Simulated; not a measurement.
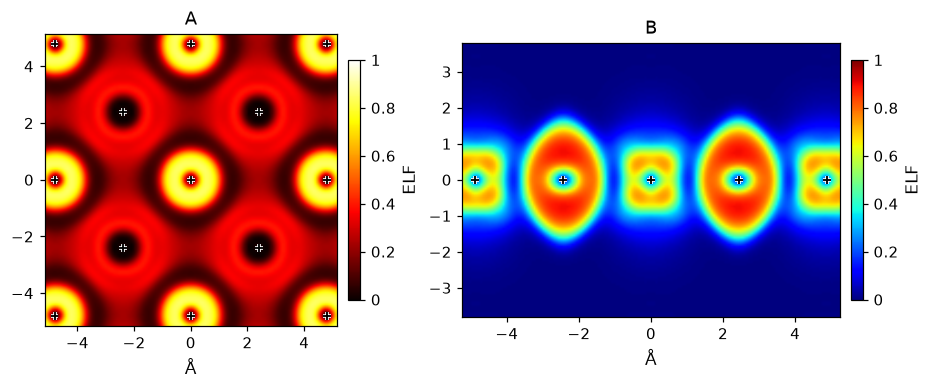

The ELF of 2 systems, each on a plane through atoms (crosses mark nuclei in the plane).

These are results of an electronic-structure code, DFT PBE+U, scalar-relativistic, plane waves, PAW, not measurements.

System 1: OsCl3, the (110) plane of the conventional cell. Space group Pm-3m; started from the ReO3 prototype, which need not be the ambient phase; changed on purpose from its base cell (volume × 1.040); Hubbard U of 2 eV on Os d only; the program warned that the occupations lower the symmetry; spin-polarised.

```
Os Cl
1.0
     4.88240    0.00000    0.00000
     0.00000    4.88240    0.00000
     0.00000    0.00000    4.88240
Os Cl
1 3
Direct
  0.00000 0.00000 0.00000
  0.50000 0.00000 0.00000
  0.00000 0.00000 0.50000
  0.00000 0.50000 0.00000
```

System 2: GdTl3, the (100) plane of the cell of the magnetic structure. Space group Pm-3m; started from the AuCu3 prototype; Hubbard U of 6 eV on Gd f only; spin-polarised.

```cif
data_structure
_symmetry_space_group_name_H-M 'P 1'
_symmetry_Int_Tables_number 1
_cell_length_a 4.8035
_cell_length_b 4.8035
_cell_length_c 9.6071
_cell_angle_alpha 90.000
_cell_angle_beta 90.000
_cell_angle_gamma 90.000
_cell_volume 221.67
loop_
_atom_site_label
_atom_site_type_symbol
_atom_site_fract_x
_atom_site_fract_y
_atom_site_fract_z
_atom_site_occupancy
Gd1 Gd 0.00000 0.00000 0.00000 1
Tl1 Tl 0.00000 0.50000 0.25000 1
Tl2 Tl 0.50000 0.50000 0.00000 1
Tl3 Tl 0.50000 0.00000 0.25000 1
Gd2 Gd 0.00000 0.00000 0.50000 1
Tl4 Tl 0.00000 0.50000 0.75000 1
Tl5 Tl 0.50000 0.50000 0.50000 1
Tl6 Tl 0.50000 0.00000 0.75000 1
```

**Which map belongs to which system?**

Panel A is system 2, GdTl3: the plane holds Gd and Tl. Gd–Tl (3.40 Å): the ELF is about 0.20 at the midpoint and 0.10 at its lowest between the atoms (no localised pair shows between them). Panel B is system 1, OsCl3: the plane holds Os and Cl. Os–Cl (2.44 Å): the ELF peaks at about 0.80 in the valence shell of Cl, 0.8 Å from its nucleus, and is about 0.30 at the midpoint.

Of two timed runs behind this (PBE+U single point; inputs of 4 to 8 atoms), the shorter took 16 s of wall time and the longer 27 s, on 2 threads of Arm Neoverse V2. Launch command: `dft run input.yaml --threads 2 --pin off --max-ram 2662MiB --backend cpu --events-out ev --progress --plain --runs-dir out`. The hosts were shared, and the program was a development build.
